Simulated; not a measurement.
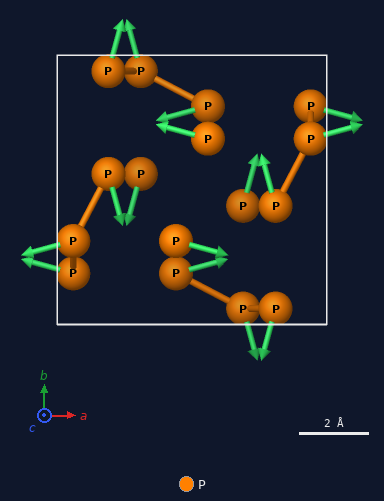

The lowest optical mode of crystalline P (a generated structure), space group I-42d (No. 122), at the zone centre. The green arrows give the relative displacements of the atoms. A ball-and-stick model of the conventional cell (2 times the calculation's cell), seen along the c axis. Lengths and directions refer to the drawn axes.

The calculation used DFT PBE, scalar-relativistic, plane waves, PAW. Settings: plane-wave cutoff 420 eV; k-point mesh 6 × 6 × 6; occupations fixed; no spin polarisation.

Frequencies are those without the non-analytic (LO–TO) term.

Is the structure stable against all modes at this point?

Yes: this softest mode has a real frequency, and so have all others here. That speaks for this wave vector alone: the rest of the zone isn't judged here. This is the A₁ mode at 11.7 meV, the lowest optical level, Raman-active by symmetry. Atoms of one kind move against one another, with no net shift of their sublattice; it mainly bends the P–P bonds.

Cost: the PBE phonon run behind this took 4.3 min (wall time) on 4 threads of Intel Xeon 6975P-C (Granite Rapids), with a peak memory of 2.9 GiB. The host was shared, so the time is rough. The program was a development build.
